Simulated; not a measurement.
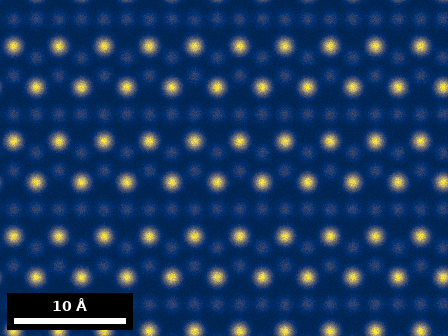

Z-contrast image of ThGe2 (Cmcm, No. 63). Simulated incoherent Z contrast: every atom adds Z^1.7 spread by a probe of 1.08 Å full width; channelling and multiple scattering are left out. Shot noise was added. Atomic positions: the geometry relaxed at fixed volume with the program, DFT PBE, scalar-relativistic, plane waves, PAW; the starting structure was generated, so it need not be a known form of this composition.

```xyz
12
Lattice="4.2051 0.0000 0.0000 0.0000 17.0305 0.0000 0.0000 0.0000 4.0516" Properties=species:S:1:pos:R:3 pbc="T T T"
Th    0.0000    6.6793    3.0387
Th    2.1026    1.8360    1.0129
Ge    0.0000    0.8229    3.0387
Ge    2.1026    7.6923    1.0129
Ge    2.1026    4.2740    3.0387
Ge    0.0000    4.2412    1.0129
Th    2.1026   15.1945    3.0387
Th    0.0000   10.3513    1.0129
Ge    2.1026    9.3382    3.0387
Ge    0.0000   16.2076    1.0129
Ge    0.0000   12.7893    3.0387
Ge    2.1026   12.7565    1.0129
```

> Along which zone axis is the crystal seen: [110], [011], [100] or [111]? (Directions equivalent by symmetry count as one.)

[100]. The projected cells are 4.05 × 4.08 Å, 90° for [110]; 2.88 × 2.88 Å, 94° for [011]; 4.05 × 8.52 Å, 90° for [100]; 1.97 × 4.09 Å, 93° for [111], and the image repeats as the [100] one does.

Run time: the PBE fixed-volume relaxation behind this (6 atoms in its input) took 79 s of wall time on 4 threads of Intel Xeon Platinum 8175M (Skylake/Cascade Lake), with a peak memory of 0.96 GiB. Command: `dft run input.yaml --threads 4 --pin off --max-ram 6144MiB --backend cpu --events-out ev --progress --plain --runs-dir out`. The host was shared, and the program was a development build.
